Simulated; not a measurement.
```
Ga As
1.0
     3.83462    0.00000    0.00000
    -1.91731    3.32088    0.00000
     0.00000    0.00000    6.68614
Ga As
2 2
Cartesian
  0.0000 2.2139 0.0308
  1.9173 1.1069 3.3739
  0.0000 2.2139 2.4765
  1.9173 1.1069 5.8196
```

Space group P6₃mc; started from the wurtzite prototype, which need not be the ambient phase; changed on purpose from its base cell (epitaxial xy strain -4.0%); computed pressure about 6 GPa in this cell.

Method: DFT, r2SCAN, plane waves, PAW.

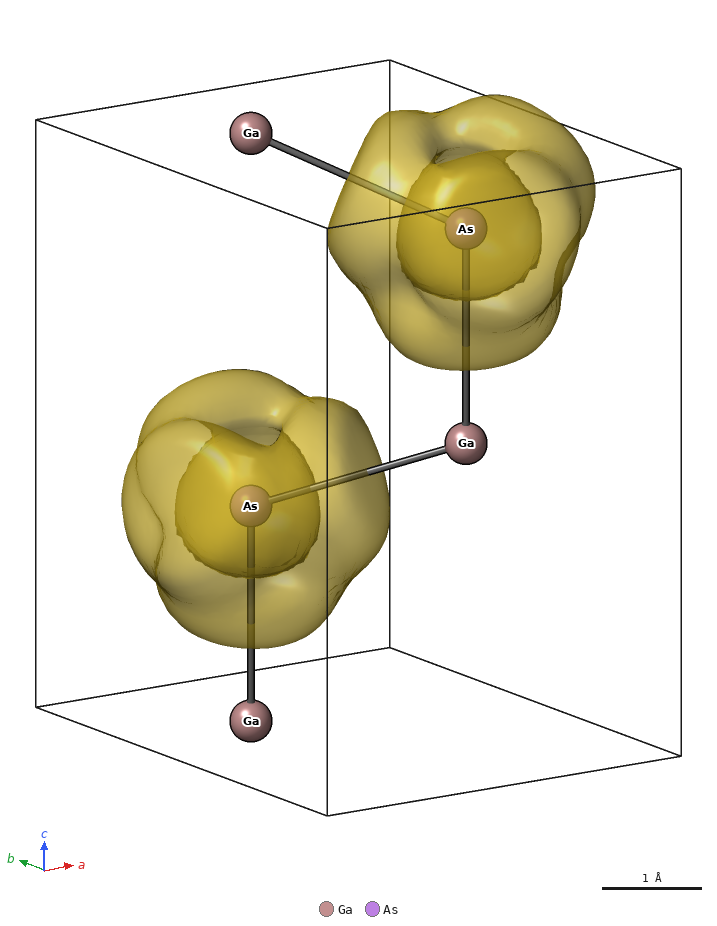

GaAs. Isosurface of the electron localisation function at 0.6 (yellow), seen at an oblique angle. Only the valence region is drawn (cores and ρ < 0.01 e/Å³ removed). Sticks mark near contacts.

### What do the ELF domains correspond to?

The ELF exceeds this value in two regions on As in which the atom's valence shell and bonds are merged, counted in one cell of 4 atoms. Any copies at cell faces, edges or corners count once. Profiles from the grid: Ga–As (2.39 Å): the ELF peaks at about 0.80 between the atoms: localised, covalent bonding. Ga–As (2.45 Å): the ELF peaks at about 0.80 between the atoms; a covalent bond.

The r2SCAN single point behind this (4 atoms in its input) took 16 s on 2 threads of AMD EPYC 7R13 (Zen 3), with a peak memory of 0.71 GiB. Launch command: `dft run input.yaml --threads 2 --pin off --max-ram 29491MiB --backend cpu --events-out ev --progress --plain --runs-dir out`. The host was shared, and the program was a development build.
